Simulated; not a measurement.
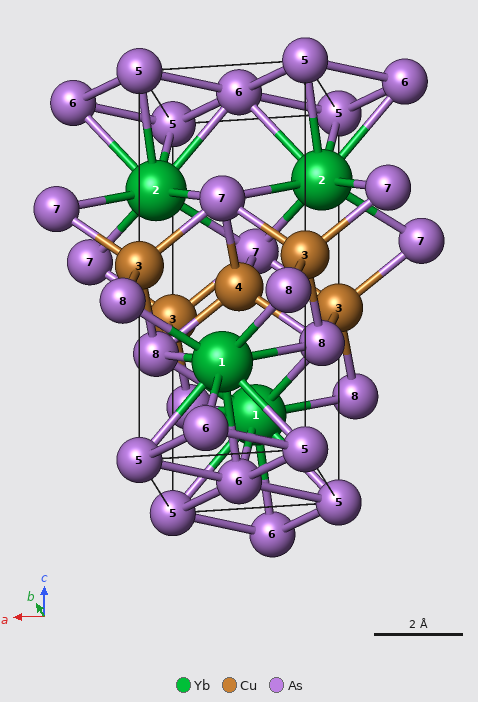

Fig. 1: The input geometry (ball-and-stick view of the cell of the calculation, seen at an oblique angle; bonded neighbours outside the cell are drawn too; atoms are numbered from 1 in the order of the input).

# YbCuAs₂: geometry relaxation (part 1 of 2)

System: YbCuAs₂ (8 atoms in the cell).
Method: DFT, RPBE, plane waves, PAW, Ueff = 1 eV on Cu d, no spin polarisation.

The structure was built on a prototype by a generator; it need not be a known phase. Figures and captions count atoms from 1; the log counts them from 0 in places.

**Input**
```yaml
crystal:
  lattice:
    - [3.8826218516, 0.0, 0.0]
    - [0.0, 3.8826218516, 0.0]
    - [0.0, 0.0, 9.4279417914]
  atoms:
    - { symbol: Yb, position: [0.5, 0.0, 0.2387875109] }
    - { symbol: Yb, position: [0.0, 0.5, 0.7612124891] }
    - { symbol: Cu, position: [0.0, 0.0, 0.5] }
    - { symbol: Cu, position: [0.5, 0.5, 0.5] }
    - { symbol: As, position: [0.0, 0.0, 0.0] }
    - { symbol: As, position: [0.5, 0.5, 0.0] }
    - { symbol: As, position: [0.5, 0.0, 0.65879743] }
    - { symbol: As, position: [0.0, 0.5, 0.34120257] }
kpoints:
  mp_grid: { grid: [8, 8, 4] }
hamiltonian:
  xc: rpbe
  hubbard: { sites: [{ species: Cu, l: d, u_eff: 1.0 }], double_counting: fll }
scf:
  occupations: { method: gaussian, width: 0.05 }
output:
  forces: true
  eigenvalues: true
  stress: true
relax:
  adjacent_minimum: "off"
  f_tol: 0.005
  max_steps: 80
  cell: { stress_tol: 0.05 }
```

Machine: 8 threads of Arm Neoverse V1, 24 GiB of memory available, shared host.

Launched with:
```bash
dft run input.yaml --threads 8 --pin off --max-ram 14336MiB --backend cpu --events-out ev --progress --plain --runs-dir out
```

**Log**
```
Yb: projections on atomic orbitals take those of the free atom [Kr 4d10] 4f14 5s2 5p6 5d0 6s2, of charge +0.00 (hamiltonian.pseudopotentials.projection_atoms); the dataset's partial waves leave at most 1.5e-4 of an orbital's norm unspanned inside its sphere
Cu: projections on atomic orbitals take those of the free atom [Ne] 3s2 3p6 3d10 4s1, of charge +0.00 (hamiltonian.pseudopotentials.projection_atoms); the dataset's partial waves leave at most 2.0e-6 of an orbital's norm unspanned inside its sphere
As: projections on atomic orbitals take those of the free atom [Ar] 3d10 4s2 4p3, of charge +0.00 (hamiltonian.pseudopotentials.projection_atoms); the dataset's partial waves leave at most 1.7e-6 of an orbital's norm unspanned inside its sphere
Engine: dft, aarch64-unknown-linux-gnu
Pseudopotentials: kind: paw
Pseudopotential: Yb, paw, valence charge 24, recommended cutoff 420 eV (normal), Yb.paw
Pseudopotential: Cu, paw, valence charge 19, recommended cutoff 420 eV (normal), Cu.paw
Pseudopotential: As, paw, valence charge 15, recommended cutoff 420 eV (normal), As.paw
Functional definition: RPBE
  parameter kappa = 0.804
  parameter beta = 0.06672455060314922
  exchange = rpbe_x(kappa = kappa, mu = beta*pi^2/3)
  correlation = pbe_c(beta = beta)
Crystal: 8 atoms, lattice volume = 142.124 Å³
Basis set: ecut = 420 eV, 2791 PW (Γ), exchange–correlation on 54×54×128 points (8 copies of the dense FFT grid, shifted against one another)
Bands: 88, of which v1, the nominal top of the filled ones, is band 73 counted from 1 (72 counted from 0)
Symmetry: 16 space group operations
Space group: P4/nmm (ITA 129), of the structure as read, at distance tolerance 5.2e-5 Å
k-points: 45 of 256
Non-local potential: Yb, projectors of the file, l = 0: 3, l = 1: 2, l = 2: 2, l = 3: 3
Non-local potential: Cu, projectors of the file, l = 0: 3, l = 1: 2, l = 2: 3, l = 3: 1
Non-local potential: As, projectors of the file, l = 0: 2, l = 1: 2, l = 2: 3, l = 3: 1
PAW form: soft (Blöchl's): semilocal exchange-correlation on the pseudo side does not see the compensation charge
PAW frozen core: Yb, regenerated for the run's functional, and the local potential with it (the file was generated under x = pbe(κ = 0.804, μ = 0.2195149727645171), c = pbe(β = 0.06672455060314922))
PAW frozen core: Cu, regenerated for the run's functional, and the local potential with it (the file was generated under x = pbe(κ = 0.804, μ = 0.2195149727645171), c = pbe(β = 0.06672455060314922))
PAW frozen core: As, regenerated for the run's functional, and the local potential with it (the file was generated under x = pbe(κ = 0.804, μ = 0.2195149727645171), c = pbe(β = 0.06672455060314922))
PAW one-centre angular grid: Yb, 590 points (default); XC on 64 Gauss nodes
PAW one-centre angular grid: Cu, 590 points (default); XC on 64 Gauss nodes
PAW one-centre angular grid: As, 590 points (default); XC on 64 Gauss nodes
Initial density: superposition of atomic densities (chi_scale 0.1, normalization cell, long waves of neutral atoms under a Hubbard term (reshape's long-wave potential 0.70 eV rms, cloud 2.51 Å wide))
Initial wavefunctions: pseudopotential atomic-orbital guess
Functional: x = rpbe, c = pbe(β = 0.06672455060314922)
SCF iter   1: F=—  HF=-60328.436980 eV  |F-HF|=—  |Δ(HF+E_count)|=         —  Δρ=7.90e-2  dr2=7.81e0  ethr=3.10e-3  ⟨swp⟩=5.2  Hψ=16238  notcnv=0  defer=88
preconditioner: auto → Kerker (q_TF=auto, 2.741 Å⁻¹)  [metal: Δε(μ)=0.012 eV  Ē_g=9.944 eV  σ=0.050 eV  W_gap=0.14  n_scr=56 (ndim 8)  ℏωp=28.9 eV  f_vac=0.000  D(μ)=10.68/eV (n_scr^D=126)]
SCF iter   2: F=—  HF=-60331.392486 eV  |F-HF|=—  |Δ(HF+E_count)|=    2.96e0  Δρ=8.79e-2  dr2=1.16e1  ethr=3.10e-3  ⟨swp⟩=4.3  Hψ=9950  notcnv=0  defer=362  recentre
SCF iter   3: F=—  HF=-60327.785580 eV  |F-HF|=—  |Δ(HF+E_count)|=    3.61e0  Δρ=2.94e-2  dr2=2.23e0  ethr=3.10e-3  ⟨swp⟩=4.6  Hψ=7945  notcnv=0  defer=422
SCF iter   4: F=—  HF=-60327.615056 eV  |F-HF|=—  |Δ(HF+E_count)|=   1.71e-1  Δρ=2.41e-2  dr2=9.61e-1  ethr=1.53e-3  ⟨swp⟩=2.1  Hψ=5999  notcnv=0  defer=360
SCF iter   5: F=—  HF=-60327.593721 eV  |F-HF|=—  |Δ(HF+E_count)|=   2.13e-2  Δρ=2.98e-2  dr2=1.45e0  ethr=6.58e-4  ⟨swp⟩=3.0  Hψ=6836  notcnv=0  defer=360
SCF iter   6: F=—  HF=-60327.500539 eV  |F-HF|=—  |Δ(HF+E_count)|=   9.32e-2  Δρ=8.44e-3  dr2=2.20e-1  ethr=6.58e-4  ⟨swp⟩=2.2  Hψ=5947  notcnv=0  defer=360
SCF iter   7: F=—  HF=-60327.496009 eV  |F-HF|=—  |Δ(HF+E_count)|=   4.53e-3  Δρ=8.65e-3  dr2=1.66e-1  ethr=1.51e-4  ⟨swp⟩=2.1  Hψ=5581  notcnv=0  defer=362
SCF iter   8: F=—  HF=-60327.483714 eV  |F-HF|=—  |Δ(HF+E_count)|=   1.23e-2  Δρ=5.37e-3  dr2=5.39e-2  ethr=1.14e-4  ⟨swp⟩=2.5  Hψ=4685  notcnv=0  defer=362
SCF iter   9: F=—  HF=-60327.485508 eV  |F-HF|=—  |Δ(HF+E_count)|=   1.79e-3  Δρ=6.29e-3  dr2=5.70e-2  ethr=3.69e-5  ⟨swp⟩=1.6  Hψ=4677  notcnv=0  defer=352
SCF iter  10: F=—  HF=-60327.481454 eV  |F-HF|=—  |Δ(HF+E_count)|=   4.05e-3  Δρ=5.36e-4  dr2=3.32e-4  ethr=3.69e-5  ⟨swp⟩=1.9  Hψ=4657  notcnv=0  defer=351
SCF iter  11: F=—  HF=-60327.481442 eV  |F-HF|=—  |Δ(HF+E_count)|=   1.24e-5  Δρ=4.20e-4  dr2=2.50e-4  ethr=2.27e-7  ⟨swp⟩=2.2  Hψ=6920  notcnv=0  defer=351
SCF iter  12: F=—  HF=-60327.481424 eV  |F-HF|=—  |Δ(HF+E_count)|=   1.82e-5  Δρ=3.62e-4  dr2=2.02e-4  ethr=1.72e-7  ⟨swp⟩=1.3  Hψ=4189  notcnv=0  defer=351
SCF iter  13: F=—  HF=-60327.481404 eV  |F-HF|=—  |Δ(HF+E_count)|=   1.98e-5  Δρ=7.53e-5  dr2=5.88e-6  ethr=1.38e-7  ⟨swp⟩=1.4  Hψ=3730  notcnv=0  defer=351
SCF iter  14: F=—  HF=-60327.481424 eV  |F-HF|=—  |Δ(HF+E_count)|=   1.97e-5  Δρ=4.22e-5  dr2=1.93e-6  ethr=4.02e-9  ⟨swp⟩=2.0  Hψ=6654  notcnv=0  defer=351
SCF iter  15: F=—  HF=-60327.481424 eV  |F-HF|=—  |Δ(HF+E_count)|=   6.14e-7  Δρ=5.21e-5  dr2=3.91e-6  ethr=1.33e-9  ⟨swp⟩=2.0  Hψ=5788  notcnv=0  defer=351  recentre
SCF iter  16: F=-60327.481424 eV  HF=-60327.481424 eV  |F-HF|=3.44e-8  |Δ(HF+E_count)|=   3.30e-7  Δρ=5.62e-6  dr2=5.30e-8  ethr=6.85e-11  ⟨swp⟩=11.6  Hψ=25781  notcnv=0
SCF 1 converged in 16 iterations: F = -60327.481424 eV  dr2 = 5.30e-8
  greatest PAW one-centre occupation: 1.000 electrons in one spin orbital (limit 2), on the Cu atom at site 3 (counted from 0), in its partial waves of l = 0
relax step   1: F+E_penalty+E_count = -60327.48142382 eV  Δ(F+E_penalty+E_count) = +0.000e0 eV  max|allowed force component| = 3.425e-1 eV/Å  Δτ_max = 0.0000 Å  P = +8.005 GPa  Ω = 142.124 Å³  (16 SCF iters, dr2 threshold 1.00e-7 eV, accepted)
Crystal: 8 atoms, lattice volume = 158.006 Å³
Basis set: ecut = 420 eV, 3073 PW (Γ), exchange–correlation on 54×54×128 points (8 copies of the dense FFT grid, shifted against one another)
Initial density: handed on by an earlier stage of this run
Initial wavefunctions: those handed on with the density
iter 1 solved again at ethr=6.31e-4 eV; its pass at ethr=3.10e-3 eV (dr2=9.21e-1 eV) is discarded
SCF iter   1: F=—  HF=-60327.932844 eV  |F-HF|=—  |Δ(HF+E_count)|=         —  Δρ=2.64e-2  dr2=9.10e-1  ethr=6.31e-4  ⟨swp⟩=2.1  Hψ=25544  notcnv=0
preconditioner: auto → Kerker (q_TF=auto, 2.693 Å⁻¹)  [metal: Δε(μ)=0.024 eV  Ē_g=9.992 eV  σ=0.050 eV  W_gap=0.26  n_scr=56 (ndim 8)  ℏωp=27.4 eV  f_vac=0.010  D(μ)=5.19/eV (n_scr^D=38)]
SCF iter   2: F=—  HF=-60329.191755 eV  |F-HF|=—  |Δ(HF+E_count)|=    1.26e0  Δρ=1.18e-1  dr2=2.34e1  ethr=6.23e-4  ⟨swp⟩=4.6  Hψ=9312  notcnv=0  defer=9  recentre
SCF iter   3: F=—  HF=-60327.866989 eV  |F-HF|=—  |Δ(HF+E_count)|=    1.32e0  Δρ=1.89e-2  dr2=5.32e-1  ethr=6.23e-4  ⟨swp⟩=3.2  Hψ=8942  notcnv=0  defer=309
SCF iter   4: F=—  HF=-60327.804526 eV  |F-HF|=—  |Δ(HF+E_count)|=   6.25e-2  Δρ=6.35e-3  dr2=1.34e-1  ethr=3.65e-4  ⟨swp⟩=3.0  Hψ=7559  notcnv=0  defer=333
SCF iter   5: F=—  HF=-60327.784003 eV  |F-HF|=—  |Δ(HF+E_count)|=   2.05e-2  Δρ=2.47e-3  dr2=5.78e-2  ethr=9.17e-5  ⟨swp⟩=3.0  Hψ=5307  notcnv=0  defer=343
SCF iter   6: F=—  HF=-60327.780905 eV  |F-HF|=—  |Δ(HF+E_count)|=   3.10e-3  Δρ=5.32e-3  dr2=4.63e-2  ethr=3.96e-5  ⟨swp⟩=3.0  Hψ=7248  notcnv=0  defer=343
SCF iter   7: F=—  HF=-60327.779865 eV  |F-HF|=—  |Δ(HF+E_count)|=   1.04e-3  Δρ=1.92e-3  dr2=1.19e-2  ethr=3.17e-5  ⟨swp⟩=2.3  Hψ=6439  notcnv=0  defer=343
SCF iter   8: F=—  HF=-60327.778211 eV  |F-HF|=—  |Δ(HF+E_count)|=   1.65e-3  Δρ=1.90e-3  dr2=5.53e-3  ethr=8.13e-6  ⟨swp⟩=2.0  Hψ=4861  notcnv=0  defer=343
SCF iter   9: F=—  HF=-60327.778000 eV  |F-HF|=—  |Δ(HF+E_count)|=   2.11e-4  Δρ=4.75e-4  dr2=3.55e-4  ethr=3.79e-6  ⟨swp⟩=2.1  Hψ=6253  notcnv=0  defer=343
SCF iter  10: F=—  HF=-60327.777989 eV  |F-HF|=—  |Δ(HF+E_count)|=   1.06e-5  Δρ=2.42e-4  dr2=8.37e-5  ethr=2.43e-7  ⟨swp⟩=2.2  Hψ=6674  notcnv=0  defer=343
SCF iter  11: F=—  HF=-60327.777998 eV  |F-HF|=—  |Δ(HF+E_count)|=   9.26e-6  Δρ=3.24e-4  dr2=1.64e-4  ethr=5.73e-8  ⟨swp⟩=2.6  Hψ=7395  notcnv=0  defer=343
SCF iter  12: F=—  HF=-60327.777987 eV  |F-HF|=—  |Δ(HF+E_count)|=   1.17e-5  Δρ=1.57e-4  dr2=3.46e-5  ethr=5.73e-8  ⟨swp⟩=2.0  Hψ=6524  notcnv=0  defer=343
SCF iter  13: F=—  HF=-60327.777985 eV  |F-HF|=—  |Δ(HF+E_count)|=   1.87e-6  Δρ=1.05e-4  dr2=2.27e-5  ethr=2.37e-8  ⟨swp⟩=2.0  Hψ=5409  notcnv=0  defer=343
SCF iter  14: F=—  HF=-60327.777985 eV  |F-HF|=—  |Δ(HF+E_count)|=   3.61e-7  Δρ=6.61e-5  dr2=8.83e-6  ethr=1.55e-8  ⟨swp⟩=1.4  Hψ=3784  notcnv=0  defer=343
SCF iter  15: F=—  HF=-60327.777984 eV  |F-HF|=—  |Δ(HF+E_count)|=   4.81e-7  Δρ=3.07e-5  dr2=1.82e-6  ethr=6.05e-9  ⟨swp⟩=2.0  Hψ=5666  notcnv=0  defer=343
SCF iter  16: F=-60327.777984 eV  HF=-60327.777984 eV  |F-HF|=3.63e-8  |Δ(HF+E_count)|=   6.88e-8  Δρ=6.86e-6  dr2=9.60e-8  ethr=5.48e-10  ⟨swp⟩=13.4  Hψ=24646  notcnv=0
SCF 2 converged in 16 iterations: F = -60327.777984 eV  dr2 = 9.60e-8
relax step   2: F+E_penalty+E_count = -60327.77798394 eV  Δ(F+E_penalty+E_count) = -2.966e-1 eV  max|allowed force component| = 3.332e-1 eV/Å  Δτ_max = 0.0817 Å  P = -0.074 GPa  Ω = 158.006 Å³  energy of the carried Pulay correction = -4.537e-3 eV  (16 SCF iters, dr2 threshold 8.00e-7 eV, accepted)
Crystal: 8 atoms, lattice volume = 156.723 Å³
Basis set: ecut = 420 eV, 3041 PW (Γ), exchange–correlation on 54×54×128 points (8 copies of the dense FFT grid, shifted against one another)
iter 1 solved again at ethr=1.35e-5 eV; its pass at ethr=3.10e-3 eV (dr2=1.97e-2 eV) is discarded
SCF iter   1: F=—  HF=-60327.798126 eV  |F-HF|=—  |Δ(HF+E_count)|=         —  Δρ=4.13e-3  dr2=2.04e-2  ethr=1.35e-5  ⟨swp⟩=2.7  Hψ=18320  notcnv=0
preconditioner: auto → Kerker (q_TF=auto, 2.696 Å⁻¹)  [metal: Δε(μ)=0.020 eV  Ē_g=9.825 eV  σ=0.050 eV  W_gap=0.22  n_scr=56 (ndim 8)  ℏωp=27.5 eV  f_vac=0.004  D(μ)=6.10/eV (n_scr^D=56)]
SCF iter   2: F=—  HF=-60327.831240 eV  |F-HF|=—  |Δ(HF+E_count)|=   3.31e-2  Δρ=1.55e-2  dr2=3.86e-1  ethr=1.35e-5  ⟨swp⟩=3.0  Hψ=8871  notcnv=0  recentre
SCF iter   3: F=—  HF=-60327.796824 eV  |F-HF|=—  |Δ(HF+E_count)|=   3.44e-2  Δρ=1.64e-3  dr2=3.12e-3  ethr=1.35e-5  ⟨swp⟩=3.0  Hψ=8784  notcnv=0  defer=203
SCF iter   4: F=—  HF=-60327.796519 eV  |F-HF|=—  |Δ(HF+E_count)|=   3.05e-4  Δρ=8.37e-4  dr2=1.23e-3  ethr=2.14e-6  ⟨swp⟩=2.0  Hψ=6854  notcnv=0  defer=203
SCF iter   5: F=—  HF=-60327.796299 eV  |F-HF|=—  |Δ(HF+E_count)|=   2.20e-4  Δρ=2.97e-4  dr2=1.02e-4  ethr=8.42e-7  ⟨swp⟩=2.0  Hψ=6402  notcnv=0  defer=203
SCF iter   6: F=—  HF=-60327.796325 eV  |F-HF|=—  |Δ(HF+E_count)|=   2.53e-5  Δρ=4.48e-4  dr2=3.77e-4  ethr=6.97e-8  ⟨swp⟩=2.3  Hψ=7288  notcnv=0  defer=203
SCF iter   7: F=—  HF=-60327.796299 eV  |F-HF|=—  |Δ(HF+E_count)|=   2.58e-5  Δρ=6.19e-5  dr2=1.10e-5  ethr=6.97e-8  ⟨swp⟩=2.0  Hψ=4869  notcnv=0  defer=203
SCF iter   8: F=—  HF=-60327.796301 eV  |F-HF|=—  |Δ(HF+E_count)|=   1.75e-6  Δρ=6.16e-5  dr2=6.31e-6  ethr=7.55e-9  ⟨swp⟩=2.0  Hψ=6553  notcnv=0  defer=203
SCF iter   9: F=—  HF=-60327.796302 eV  |F-HF|=—  |Δ(HF+E_count)|=   1.55e-6  Δρ=9.02e-5  dr2=1.32e-5  ethr=4.32e-9  ⟨swp⟩=2.0  Hψ=6645  notcnv=0  defer=203  recentre
SCF iter  10: F=-60327.796301 eV  HF=-60327.796301 eV  |F-HF|=1.30e-7  |Δ(HF+E_count)|=   1.04e-6  Δρ=9.34e-6  dr2=3.05e-7  ethr=5.48e-10  ⟨swp⟩=10.7  Hψ=27129  notcnv=0
SCF 3 converged in 10 iterations: F = -60327.796301 eV  dr2 = 3.05e-7
relax step   3: F+E_penalty+E_count = -60327.79630105 eV  Δ(F+E_penalty+E_count) = -1.832e-2 eV  max|allowed force component| = 1.274e-1 eV/Å  Δτ_max = 0.0349 Å  P = +0.089 GPa  Ω = 156.723 Å³  energy of the carried Pulay correction = -4.188e-3 eV  (10 SCF iters, dr2 threshold 8.00e-7 eV, accepted)
Crystal: 8 atoms, lattice volume = 156.553 Å³
iter 1 solved again at ethr=3.99e-6 eV; its pass at ethr=3.10e-3 eV (dr2=5.83e-3 eV) is discarded
SCF iter   1: F=—  HF=-60327.799433 eV  |F-HF|=—  |Δ(HF+E_count)|=         —  Δρ=1.84e-3  dr2=5.89e-3  ethr=3.99e-6  ⟨swp⟩=3.0  Hψ=20213  notcnv=0
preconditioner: auto → Kerker (q_TF=auto, 2.697 Å⁻¹)  [metal: Δε(μ)=0.023 eV  Ē_g=9.835 eV  σ=0.050 eV  W_gap=0.25  n_scr=56 (ndim 8)  ℏωp=27.5 eV  f_vac=0.004  D(μ)=6.35/eV (n_scr^D=56)]
SCF iter   2: F=—  HF=-60327.804860 eV  |F-HF|=—  |Δ(HF+E_count)|=   5.43e-3  Δρ=6.80e-3  dr2=7.25e-2  ethr=3.99e-6  ⟨swp⟩=3.0  Hψ=6838  notcnv=0  recentre
SCF iter   3: F=—  HF=-60327.799218 eV  |F-HF|=—  |Δ(HF+E_count)|=   5.64e-3  Δρ=1.10e-3  dr2=2.41e-3  ethr=3.99e-6  ⟨swp⟩=3.0  Hψ=7009  notcnv=0
SCF iter   4: F=—  HF=-60327.799088 eV  |F-HF|=—  |Δ(HF+E_count)|=   1.30e-4  Δρ=3.81e-4  dr2=6.62e-4  ethr=1.65e-6  ⟨swp⟩=1.9  Hψ=5924  notcnv=0
SCF iter   5: F=—  HF=-60327.799027 eV  |F-HF|=—  |Δ(HF+E_count)|=   6.07e-5  Δρ=2.13e-4  dr2=2.48e-4  ethr=4.53e-7  ⟨swp⟩=1.6  Hψ=5700  notcnv=0
SCF iter   6: F=—  HF=-60327.799016 eV  |F-HF|=—  |Δ(HF+E_count)|=   1.13e-5  Δρ=3.85e-4  dr2=2.58e-4  ethr=1.70e-7  ⟨swp⟩=2.1  Hψ=5244  notcnv=0
SCF iter   7: F=—  HF=-60327.798998 eV  |F-HF|=—  |Δ(HF+E_count)|=   1.80e-5  Δρ=3.66e-5  dr2=5.85e-6  ethr=1.70e-7  ⟨swp⟩=2.0  Hψ=4874  notcnv=0
SCF iter   8: F=—  HF=-60327.799000 eV  |F-HF|=—  |Δ(HF+E_count)|=   2.54e-6  Δρ=5.84e-5  dr2=5.96e-6  ethr=4.01e-9  ⟨swp⟩=2.7  Hψ=7371  notcnv=0
SCF iter   9: F=—  HF=-60327.799001 eV  |F-HF|=—  |Δ(HF+E_count)|=   5.47e-7  Δρ=2.87e-5  dr2=1.63e-6  ethr=4.01e-9  ⟨swp⟩=2.2  Hψ=7057  notcnv=0
SCF iter  10: F=—  HF=-60327.799001 eV  |F-HF|=—  |Δ(HF+E_count)|=   9.10e-8  Δρ=2.09e-5  dr2=1.19e-6  ethr=5.48e-10  ⟨swp⟩=8.2  Hψ=23593  notcnv=0
SCF iter  11: F=-60327.799000 eV  HF=-60327.799001 eV  |F-HF|=4.18e-7  |Δ(HF+E_count)|=   1.69e-7  Δρ=1.03e-5  dr2=3.00e-7  ethr=5.48e-10  ⟨swp⟩=4.7  Hψ=18313  notcnv=0
SCF 4 converged in 11 iterations: F = -60327.799000 eV  dr2 = 3.00e-7
relax step   4: F+E_penalty+E_count = -60327.79900018 eV  Δ(F+E_penalty+E_count) = -2.699e-3 eV  max|allowed force component| = 2.834e-3 eV/Å  Δτ_max = 0.0178 Å  P = -0.006 GPa  Ω = 156.553 Å³  energy of the carried Pulay correction = -4.142e-3 eV  (11 SCF iters, dr2 threshold 8.00e-7 eV, accepted)
Basis set: ecut = 420 eV, 3041 PW (Γ), exchange–correlation on 54×54×144 points (8 copies of the dense FFT grid, shifted against one another)
Initial wavefunctions: pseudopotential atomic-orbital guess (no wavefunctions were taken with the density)
iter 1 solved again at ethr=1.93e-8 eV; its pass at ethr=3.10e-3 eV (dr2=2.82e-5 eV) is discarded
SCF iter   1: F=—  HF=-60327.796061 eV  |F-HF|=—  |Δ(HF+E_count)|=         —  Δρ=8.05e-4  dr2=2.69e-5  ethr=1.93e-8  ⟨swp⟩=4.7  Hψ=29277  notcnv=0
preconditioner: auto → Kerker (q_TF=auto, 2.697 Å⁻¹)  [metal: Δε(μ)=0.016 eV  Ē_g=9.837 eV  σ=0.050 eV  W_gap=0.17  n_scr=56 (ndim 8)  ℏωp=27.5 eV  f_vac=0.004  D(μ)=6.22/eV (n_scr^D=56)]
SCF iter   2: F=—  HF=-60327.801229 eV  |F-HF|=—  |Δ(HF+E_count)|=   5.17e-3  Δρ=6.11e-4  dr2=3.24e-4  ethr=1.84e-8  ⟨swp⟩=2.0  Hψ=6896  notcnv=0  recentre
SCF iter   3: F=—  HF=-60327.801322 eV  |F-HF|=—  |Δ(HF+E_count)|=   9.25e-5  Δρ=4.02e-4  dr2=1.28e-5  ethr=1.84e-8  ⟨swp⟩=2.1  Hψ=6206  notcnv=0
SCF iter   4: F=—  HF=-60327.802992 eV  |F-HF|=—  |Δ(HF+E_count)|=   1.67e-3  Δρ=1.20e-4  dr2=1.85e-5  ethr=8.78e-9  ⟨swp⟩=2.0  Hψ=7019  notcnv=0
SCF iter   5: F=—  HF=-60327.802992 eV  |F-HF|=—  |Δ(HF+E_count)|=   4.79e-7  Δρ=3.33e-5  dr2=2.19e-6  ethr=8.78e-9  ⟨swp⟩=2.0  Hψ=5082  notcnv=0
SCF iter   6: F=—  HF=-60327.802990 eV  |F-HF|=—  |Δ(HF+E_count)|=   1.12e-6  Δρ=2.06e-5  dr2=3.30e-7  ethr=1.50e-9  ⟨swp⟩=1.6  Hψ=4007  notcnv=0
SCF iter   7: F=—  HF=-60327.802992 eV  |F-HF|=—  |Δ(HF+E_count)|=   1.13e-6  Δρ=1.71e-5  dr2=4.17e-7  ethr=2.26e-10  ⟨swp⟩=2.0  Hψ=7183  notcnv=0
SCF iter   8: F=—  HF=-60327.802992 eV  |F-HF|=—  |Δ(HF+E_count)|=   1.67e-7  Δρ=1.00e-6  dr2=5.38e-9  ethr=2.26e-10  ⟨swp⟩=2.0  Hψ=4561  notcnv=0
SCF iter   9: F=—  HF=-60327.802992 eV  |F-HF|=—  |Δ(HF+E_count)|=  7.20e-10  Δρ=6.59e-7  dr2=2.68e-9  ethr=3.69e-12  ⟨swp⟩=2.0  Hψ=7107  notcnv=0
SCF iter  10: F=—  HF=-60327.802992 eV  |F-HF|=—  |Δ(HF+E_count)|=  4.37e-11  Δρ=3.66e-7  dr2=3.53e-10  ethr=1.83e-12  ⟨swp⟩=2.0  Hψ=5124  notcnv=0
SCF iter  11: F=-60327.802992 eV  HF=-60327.802992 eV  |F-HF|=1.46e-11  |Δ(HF+E_count)|=  5.09e-11  Δρ=1.37e-7  dr2=7.10e-11  ethr=1.00e-12  ⟨swp⟩=4.5  Hψ=17968  notcnv=0
SCF 5 converged in 11 iterations: F = -60327.802992 eV  dr2 = 7.10e-11
relax step   5: F+E_penalty+E_count = -60327.80299173 eV  Δ(F+E_penalty+E_count) = -3.992e-3 eV  max|allowed force component| = 1.710e-3 eV/Å  Δτ_max = 0.0000 Å  P = -0.004 GPa  Ω = 156.553 Å³  stress off target by 2.44e-2 GPa  SCF on the basis re-selected at this cell (its energy is not comparable with the rows above)  (11 SCF iters)
```

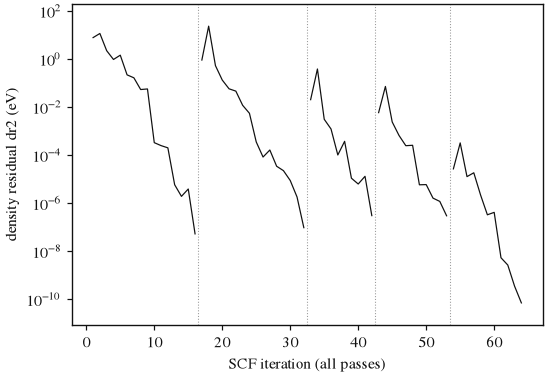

Fig. 2: Convergence of the self-consistent field: density residual dr2 against the SCF iteration. The dotted lines part the SCF passes of the relaxation: geometry steps, rejected trials and re-solves on a re-selected basis. The 5 passes take 10 to 16 iterations each, 64 in all.

Cost: the run behind this (8 atoms in its input) took 46 s (wall time) on 8 threads of Arm Neoverse V1. The machine was shared, so the time is rough. The program was a development build.
